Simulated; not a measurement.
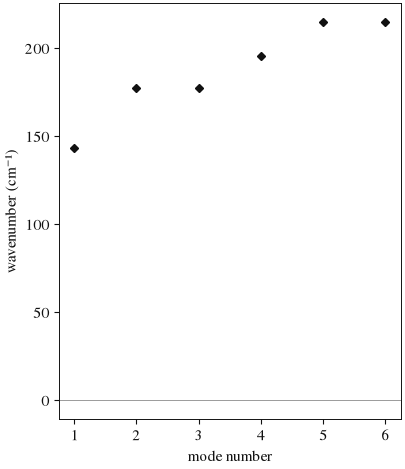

The figure shows the zone-centre optical phonon frequencies (the three acoustic modes are left out) for TaMoW, space group P3m1 (No. 156) (cell built by us, not taken from a database).

Starting cell:
```cif
data_structure
_symmetry_space_group_name_H-M 'P 1'
_symmetry_Int_Tables_number 1
_cell_length_a 4.5331
_cell_length_b 4.5331
_cell_length_c 2.8008
_cell_angle_alpha 90.000
_cell_angle_beta 90.000
_cell_angle_gamma 120.000
_cell_volume 49.84
loop_
_atom_site_label
_atom_site_type_symbol
_atom_site_fract_x
_atom_site_fract_y
_atom_site_fract_z
_atom_site_occupancy
Ta1 Ta 0.33333 0.66667 0.49355 1
Mo1 Mo 0.66667 0.33333 0.16102 1
W1 W 0.00000 0.00000 0.84543 1
```

How it was computed, with an electronic-structure code: harmonic phonon frequencies at the zone centre with atoms at rest in the given cell, without the long-range term of polar modes, the three translations left out, imaginary frequencies are negative; plane waves with PAW datasets, Γ-centred k mesh. Level: PBE, no spin polarisation.

```
       setting            value
   wave cutoff           420 eV
        k mesh         12×12×16
   occupations      Fermi–Dirac
smearing width          0.15 eV
      pressure            0 GPa
 phonon method  linear response
```

What do the frequencies say about stability?

Answer. No frequency is imaginary, so the structure is stable to these displacements (zone-boundary modes weren't tested here).

What is the highest frequency?

Answer. The highest mode lies at 214.7 cm⁻¹.

Note: metal sensitive to the k mesh.

The computed values:

| frequency (cm⁻¹) |
| --- |
| 143.3 |
| 177.3 |
| 177.3 |
| 195.8 |
| 214.7 |
| 214.7 |

Cost: the PBE phonon run behind this took 19 min (wall time) on one thread of AMD EPYC 7R43 (Zen 3), with a peak memory of 1.9 GiB. The command was `dft run input.yaml --threads 1 --pin off --max-ram 2560MiB --backend cpu --events-out ev --progress --plain --runs-dir out`. The host was shared with other jobs. The program was a development build.
